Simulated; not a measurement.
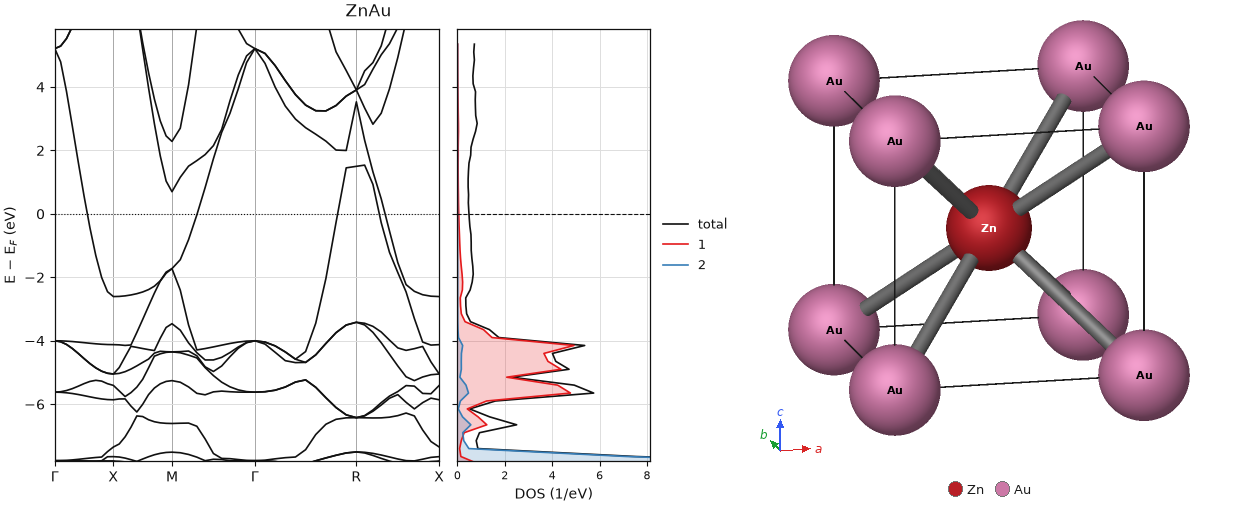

Band structure and density of states, beside the structure. Energies are counted from the Fermi level. The partial curves are projected on Löwdin-orthogonalised atomic shells; they sum to less than the total at higher energies, where shells without a projector contribute.

Calculation on ZnAu, space group Pm-3m, 2 atoms in the cell, a structure borrowed from another compound.

Computed with an electronic-structure code: DFT with a composed functional (r2SCAN exchange, PBEsol correlation), PAW plane waves, no spin polarisation, 10×10×10 k mesh, 500 eV cutoff, Fermi-Dirac smearing of 0.1 eV.

### Assign each number in the legend. The candidates: Au 5d, Zn 3d.

1 is Au 5d; 2 is Zn 3d.

### Metal, semiconductor or insulator?

A metal: 2 bands cross the Fermi level along this path.

The structure was built from a prototype or by substitution, so it need not be a known phase. The cell is at −8 GPa in this functional. Spin-orbit coupling is left out, which matters for Au.

Time and hardware: the run behind this (2 atoms in its input) needed 18 s on one thread (processor not recorded). The program was a development build.
